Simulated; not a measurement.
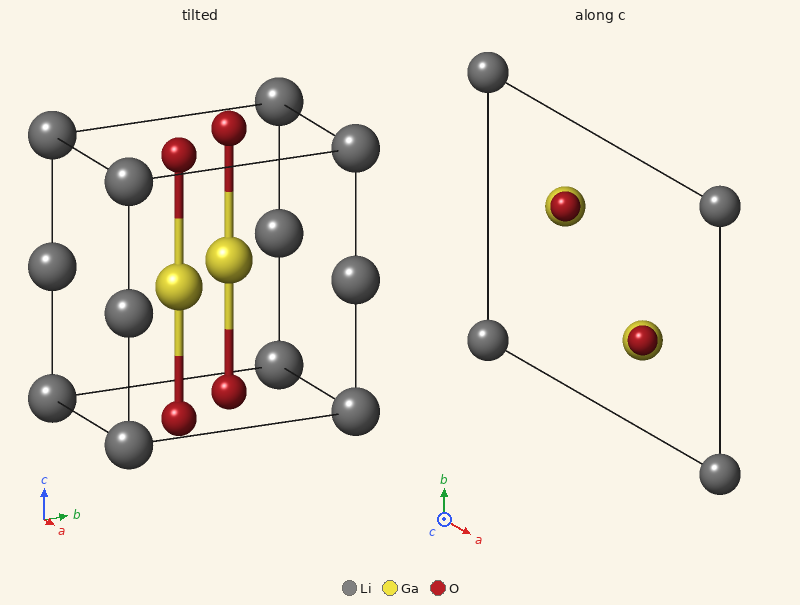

The figure gives a ball-and-stick picture of the atoms, viewed slightly off an axis and along the c axis. Thin lines show the conventional unit cell, with boundary atoms drawn in all their periodic places. Cell: a = 4.73 Å, b = 4.73 Å, c = 4.00 Å, α = 90.00°, β = 90.00°, γ = 120.00°.

Starting structure: a random cell made by a generator, so it need not be a real form of the compound. Earlier steps of the study, as a rule a relaxation of our own, may have changed the cell and positions, so they can lie some per cent off the listed ones. It was run through an electronic-structure code as a DFT input.

What structure is drawn here?

Formula: LiGaO. Space group: P6/mmm (No. 191). Lattice: primitive hexagonal. In the cell are 2 Li, 2 Ga, 2 O, which makes 2 formula units. About every Ga there are two O in a linear arrangement at about 2.0 Å. O bonds to two Ga in a linear arrangement at about 2.0 Å. The bonds build GaO chains along [001]; Li atoms get no bond from the drawing's distance rule.

All computed values are from the program, DFT PBE, scalar-relativistic, plane waves, PAW. Settings: a plane-wave cutoff of 420 eV, a 12×12×10 mesh of k-points, Gaussian smearing of 0.1 eV, no spin polarisation.

Predict the gap.

No gap: in this calculation bands cross the Fermi level.

List the Bader charges.

Li +0.79 to +0.88 e; Ga +0.30 e; O -1.13 e.

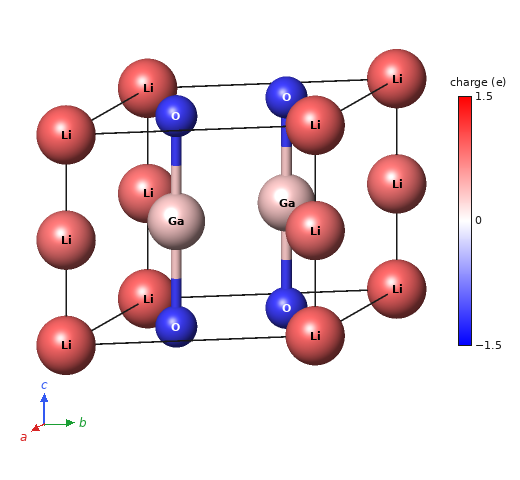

The atoms coloured by those charges. The run's cell of 6 atoms is drawn.

Do the forces and the stress vanish for this geometry?

Yes. All forces vanish to within 0.01 eV/Å. The pressure is 0.0 GPa, close to zero.

The PBE single point behind this (6 atoms in its input) took 76 s of wall time on one thread of AMD EPYC 7B13 (Zen 3), with a peak memory of 0.64 GiB. The command was `dft run input.yaml --threads 1 --pin off --max-ram 2560MiB --backend cpu --events-out ev --progress --plain --runs-dir out`. The host was shared, so the time is rough. The program was a development build.
